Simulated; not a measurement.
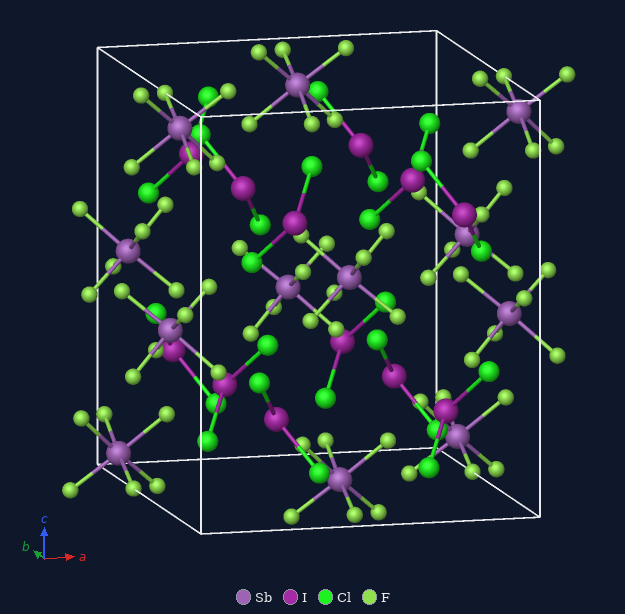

A ball-and-stick picture of a crystal structure, seen slightly off an axis. The conventional unit cell is outlined; an atom on or near a face, edge or corner is repeated at each equivalent position. Finite groups of bonded atoms are drawn whole.

Cell dimensions are a = 10.751 Å, b = 12.087 Å, c = 12.982 Å, α = 90.00°, β = 90.00°, γ = 90.00°.

Contacts drawn as bonds: Cl–I up to 2.80 Å, F–Sb up to 2.41 Å (cut-off distances).

The composition is SbICl2F6.

> Which Bravais lattice does it have?

Base-centred orthorhombic.

> To which atoms is each Sb bonded?

Each Sb has six F in an octahedral arrangement at about 1.9 to 2.0 Å.

> Describe the environment of the Cl atoms.

One I at about 2.3 Å.

> What is the topology of the bonding, in broad terms?

The bonds build separate SbF6 and ICl2 groups.

Origin of the cell: a structure as deposited in the Crystallography Open Database. Earlier steps of the study may have refined or changed the cell and positions. It went into a calculation with the program.

Cost: the run behind this (40 atoms in its input) needed 87 s of wall time on 4 threads of Arm Neoverse V2. Launch command: `dft run input.yaml --threads 4 --pin off --max-ram 8192MiB --backend cpu --events-out ev --progress --plain --runs-dir out`. The host was shared, so the time is rough. The program was a development build.
